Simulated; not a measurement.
## GaN: one change and its effect

System: GaN (2 atoms in the cell).
Method of the first run: DFT, PBE, all-electron PAW with datasets made for the crystal, scalar-relativistic, no spin polarisation.

Its volume is 0.55 times that of the source entry. Text and figures count atoms from 1; the logs count them from 0 in places.

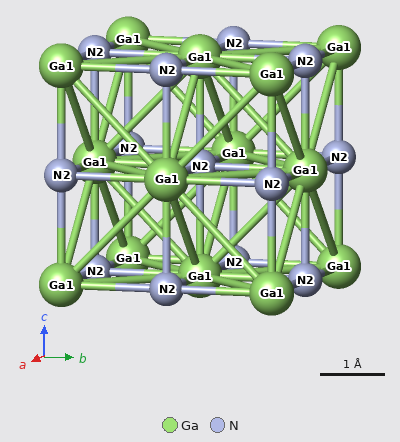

Figure 1. The input geometry (ball-and-stick view of the cell 4 times as large as that of the calculation, set on its symmetry axes, seen slightly off an axis; atoms are numbered from 1 in the order of the input). Near neighbours in the crystal (not all of them lie inside the picture): Ga has 12 Ga at 2.47 Å and 6 N at 1.75 Å; N has 6 Ga at 1.75 Å.

**Input file, the first run**
```yaml
crystal:
  lattice:
    - [0.0, 1.7486982478, 1.7486982478]
    - [1.7486982478, 0.0, 1.7486982478]
    - [1.7486982478, 1.7486982478, 0.0]
  atoms:
    - { symbol: Ga, position: [0.0, 0.0, 0.0] }
    - { symbol: "N", position: [0.5, 0.5, 0.5] }
kpoints:
  mp_grid: { grid: [15, 15, 15] }
scf:
  occupations: { method: fermi_dirac, width: 0.1 }
hamiltonian:
  xc: pbe
  pseudopotentials: { kind: all_electron, datasets: crystal }
output:
  forces: true
  stress: true
  eigenvalues: true
```

Launched with:
```bash
dft run input.yaml --threads 1 --pin off --max-ram 2048MiB --backend cpu --events-out ev --progress --plain --runs-dir out
```

Hardware: 1 thread of Arm Neoverse V1, 24 GiB of memory available, shared host.

**Output, shortened to warnings, some set-up lines, iterations and results (the first run)**
```
Basis set: ecut = 680 eV, 411 PW (Γ), exchange–correlation on 48×48×48 points (8 copies of the dense FFT grid, shifted against one another)
Symmetry: 48 space group operations
k-points: 120 of 3375
Initial density: superposition of atomic densities (neutral atoms: chi_scale 0, normalization atom)
[...]
SCF iter   1: F=—  HF=-54385.337645 eV  |F-HF|=—  |Δ(HF+E_count)|=         —  Δρ=3.16e-1  dr2=8.48e0  ethr=4.51e-2  ⟨swp⟩=2.0  Hψ=7789  notcnv=0
SCF iter   2: F=—  HF=-54382.432070 eV  |F-HF|=—  |Δ(HF+E_count)|=    2.91e0  Δρ=6.36e-2  dr2=1.32e-1  ethr=7.14e-4  ⟨swp⟩=2.1  Hψ=6798  notcnv=0
SCF iter   3: F=—  HF=-54382.391230 eV  |F-HF|=—  |Δ(HF+E_count)|=   4.08e-2  Δρ=2.19e-2  dr2=2.63e-2  ethr=7.14e-4  ⟨swp⟩=3.0  Hψ=4235  notcnv=0
SCF iter   4: F=—  HF=-54382.404108 eV  |F-HF|=—  |Δ(HF+E_count)|=   1.29e-2  Δρ=1.22e-2  dr2=6.55e-3  ethr=1.46e-4  ⟨swp⟩=3.0  Hψ=4137  notcnv=0
SCF iter   5: F=—  HF=-54382.399288 eV  |F-HF|=—  |Δ(HF+E_count)|=   4.82e-3  Δρ=1.70e-3  dr2=1.06e-4  ethr=3.64e-5  ⟨swp⟩=3.0  Hψ=4101  notcnv=0
SCF iter   6: F=—  HF=-54382.399835 eV  |F-HF|=—  |Δ(HF+E_count)|=   5.47e-4  Δρ=2.58e-4  dr2=9.86e-7  ethr=5.86e-7  ⟨swp⟩=3.0  Hψ=3727  notcnv=0
SCF iter   7: F=—  HF=-54382.399836 eV  |F-HF|=—  |Δ(HF+E_count)|=   8.07e-7  Δρ=5.59e-5  dr2=3.37e-8  ethr=5.48e-9  ⟨swp⟩=3.0  Hψ=3134  notcnv=0
SCF iter   8: F=-54382.399836 eV  HF=-54382.399836 eV  |F-HF|=1.75e-10  |Δ(HF+E_count)|=   2.55e-7  Δρ=7.43e-7  dr2=1.31e-11  ethr=1.87e-10  ⟨swp⟩=3.0  Hψ=3148  notcnv=0
SCF 1 converged in 8 iterations: F = -54382.399836 eV  dr2 = 1.31e-11
  Residual-converged pass: ⟨swp⟩=3.0  Hψ=2837  notcnv=0  max |occ|·‖R‖ = 5.3e-6 eV (tolerance 5.3e-6 eV)  dr2=1.20e-11  dr2_onsite=5.22e-10  max |Δocc| = 1.5e-16
SCF converged after 8 iterations
Free energy (F): -54382.399836 eV
Harris-Foulkes:  -54382.399836 eV  (|F-HF|=1.75e-10)
Internal energy: -54382.399836 eV  (E = F + TS)
E sigma→0 (E₀):  -54382.399836 eV
Past the cutoff: the bands carry plane waves up to 1.75 times it, of which those up to 1.5 times it add -0.000121 eV an atom, each by itself; the spheres take 0.000063 eV an atom off the energy for waves past 1.75 times it
By the cutoff:   a pressure is off by up to 0.008 GPa (1.2 times the spheres' own share and the shells' term, over an atom's volume, and 0.004 GPa: a bound that held against runs at twice the plane waves)
Past the cutoffs: a stress includes 0.0075 GPa for waves and charges beyond them, in addition to the slope of what the spheres take
In the spheres:  the bands' charges fall short by 1.8e-6 e at most (sound up to 1e-3), those of shells solved beside the bands by 3.0e-8 e (sound up to 5e-4)
Fermi energy:    33.240956 eV
--- Per-component energies (eV) ---
  E_band       = 323.546616
  E_kinetic    = 413.476107
  E_local      = -3518.118935  (includes V_loc(G=0)·N_el)
  E_nonlocal   = 57.585817
  E_hartree    = 1808.056777
  E_xc         = -153.501221
  E_vxc        = -183.193427  (∫ρ·V_xc dr)
  E_paw        = -56443.390953  (= ΣΔE_a)
  E_vpaw       = -8385.255720  (= ΣTr[D̂ρ^β])
  E_ewald      = -4869.446768
  E_smearing   = -0.000000  (= −TS)
  E_closure    = 8322.939340  (closes the sum)
  Σ components = -54382.399836   (vs F -54382.399836, Δ=0.00e0)
  The terms above E_closure are by the made datasets' own strengths, without shells solved beside the bands.
--- Forces (eV/Å), atoms counted from 1 ---
  atom   1  Ga    -0.00000000     0.00000000    -0.00000000
  atom   2  N      0.00000000    -0.00000000    -0.00000000
  max |Σ_I F_I| component: 8.87e-30 eV/Å
--- Stress (GPa, compression-positive) ---
      468.621331      -0.000000      -0.000000
       -0.000000     468.621331       0.000000
       -0.000000       0.000000     468.621331
  P = ⅓ Tr σ = 468.6213 GPa (4686.213 kbar)
  It holds what live shells' own plane waves past their cutoff add
```

The input of the second run differs as follows (lines with − go, lines with + come):
```diff
-  pseudopotentials: { kind: all_electron, datasets: crystal }
+  pseudopotentials: { kind: nc }
```

What does this change do to the results?

The total energies belong to different models, so their difference says nothing on which is more stable or more accurate. The pressure goes from 468.62 to 469.70 GPa. The SCF takes 7 iterations against 8. The plane waves at Γ go from 411 to 1067. On the same kind of shared host the second run took about 0.32 times as long. The two runs start from different initial densities, which also moves the count.

**Output, shortened to warnings, some set-up lines, iterations and results (the second run)**
```
Basis set: ecut = 1240 eV, 1067 PW (Γ), exchange–correlation on 60×60×60 points (8 copies of the dense FFT grid, shifted against one another)
Symmetry: 48 space group operations
k-points: 120 of 3375
Initial density: superposition of atomic densities (chi_scale 0.1, normalization cell, long waves kept (reshape's long-wave potential 0.00 eV rms))
[...]
SCF iter   1: F=—  HF=-2369.513325 eV  |F-HF|=—  |Δ(HF+E_count)|=         —  Δρ=2.42e-1  dr2=4.64e0  ethr=3.10e-3  ⟨swp⟩=6.0  Hψ=9739  notcnv=0
SCF iter   2: F=—  HF=-2367.859353 eV  |F-HF|=—  |Δ(HF+E_count)|=    1.65e0  Δρ=5.49e-2  dr2=9.46e-2  ethr=3.10e-3  ⟨swp⟩=3.1  Hψ=4564  notcnv=0
SCF iter   3: F=—  HF=-2367.839949 eV  |F-HF|=—  |Δ(HF+E_count)|=   1.94e-2  Δρ=2.20e-2  dr2=1.40e-2  ethr=5.26e-4  ⟨swp⟩=2.2  Hψ=2869  notcnv=0
SCF iter   4: F=—  HF=-2367.840907 eV  |F-HF|=—  |Δ(HF+E_count)|=   9.57e-4  Δρ=4.56e-3  dr2=5.92e-4  ethr=7.79e-5  ⟨swp⟩=1.0  Hψ=1608  notcnv=0
SCF iter   5: F=—  HF=-2367.840956 eV  |F-HF|=—  |Δ(HF+E_count)|=   4.91e-5  Δρ=2.92e-4  dr2=2.07e-6  ethr=3.29e-6  ⟨swp⟩=2.1  Hψ=2524  notcnv=0
SCF iter   6: F=—  HF=-2367.840956 eV  |F-HF|=—  |Δ(HF+E_count)|=   6.30e-7  Δρ=5.01e-5  dr2=7.70e-8  ethr=5.56e-10  ⟨swp⟩=8.2  Hψ=9325  notcnv=0
SCF iter   7: F=-2367.840956 eV  HF=-2367.840956 eV  |F-HF|=1.27e-11  |Δ(HF+E_count)|=   9.93e-9  Δρ=3.70e-6  dr2=3.42e-10  ethr=4.28e-10  ⟨swp⟩=2.5  Hψ=5894  notcnv=0
SCF 1 converged in 7 iterations: F = -2367.840956 eV  dr2 = 3.42e-10
SCF converged after 7 iterations
Free energy (F): -2367.840956 eV
Harris-Foulkes:  -2367.840956 eV  (|F-HF|=1.27e-11)
Internal energy: -2367.840956 eV  (E = F + TS)
E sigma→0 (E₀):  -2367.840956 eV
Fermi energy:    31.486052 eV
--- Per-component energies (eV) ---
  E_band       = 289.096300
  E_kinetic    = 1981.240058
  E_local      = -1023.817504  (includes V_loc(G=0)·N_el)
  E_nonlocal   = -852.435622
  E_hartree    = 334.983800
  E_xc         = -685.106254
  E_vxc        = -485.858173  (∫ρ·V_xc dr)
  E_ewald      = -2122.705434
  E_smearing   = -0.000000  (= −TS)
  E_closure    = 0.000000  (closes the sum)
  Σ components = -2367.840956   (vs F -2367.840956, Δ=0.00e0)
--- Forces (eV/Å), atoms counted from 1 ---
  atom   1  Ga    -0.00000000     0.00000000     0.00000000
  atom   2  N      0.00000000    -0.00000000    -0.00000000
  max |Σ_I F_I| component: 6.44e-30 eV/Å
--- Stress (GPa, compression-positive) ---
      469.695547       0.000000       0.000000
        0.000000     469.695547       0.000000
       -0.000000      -0.000000     469.695547
  P = ⅓ Tr σ = 469.6955 GPa (4696.955 kbar)
```

**The two runs side by side**

| quantity | the first run | the second run |
| --- | --- | --- |
| outcome | converged | converged |
| free energy per atom (eV) | −27191.1999 | −1183.9205 |
| gap on the mesh (eV) | 5.27 | 5.29 |
| pressure (GPa) | 468.62 | 469.70 |
| largest force (eV/Å) | 0.000 | 0.000 |
| SCF iterations | 8 | 7 |
| irreducible k-points | 120 | 120 |
| plane waves at Γ | 411 | 1067 |
| wall time (shared host) | 15 s | 4.9 s |

For the first run: The cell is under a pressure of 469 GPa at this level, so it is not at its volume of zero pressure. For the second run: The cell is under a pressure of 470 GPa at this level, so it is not at its volume of zero pressure.
